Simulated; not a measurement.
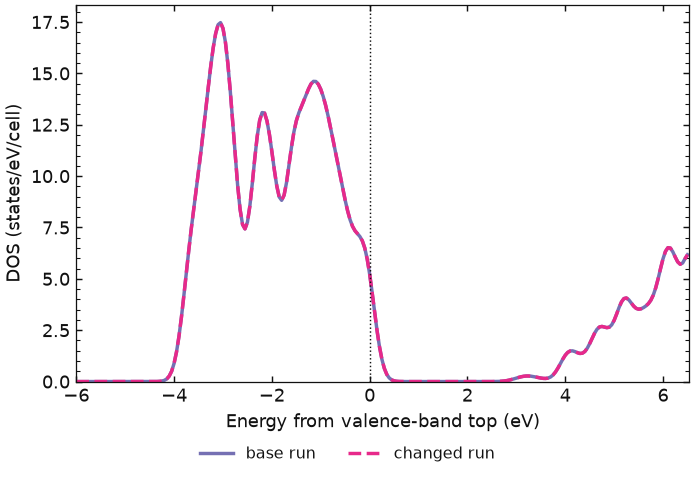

Densities of states of two runs on CsAgCl₂, space group Cmcm, 8 atoms in the cell, each from its own valence-band top, built from the levels of each run's k mesh with Gaussians 0.4 eV wide, which blur the band edges.

Base run: DFT with r2SCAN, PAW plane waves, no spin polarisation, 4×4×3 k mesh, 500 eV cutoff, Fermi-Dirac smearing of 0.1 eV.

The second run changes scf.lower_state_search from the default to standard.

### What does the change do to the electronic structure?

Almost nothing at this scale: the two curves lie nearly on top of each other. Both runs have a gap of 3.04 eV on their mesh. The free energy is unchanged within 0.1 meV an atom.

On the base run: The structure was built from a prototype or by substitution, so it need not be a known phase.

Of two timed runs behind this (inputs of 8 atoms), the shorter took 14 s of wall time and the longer 16 s, on one thread (processor not recorded). The program was a development build.
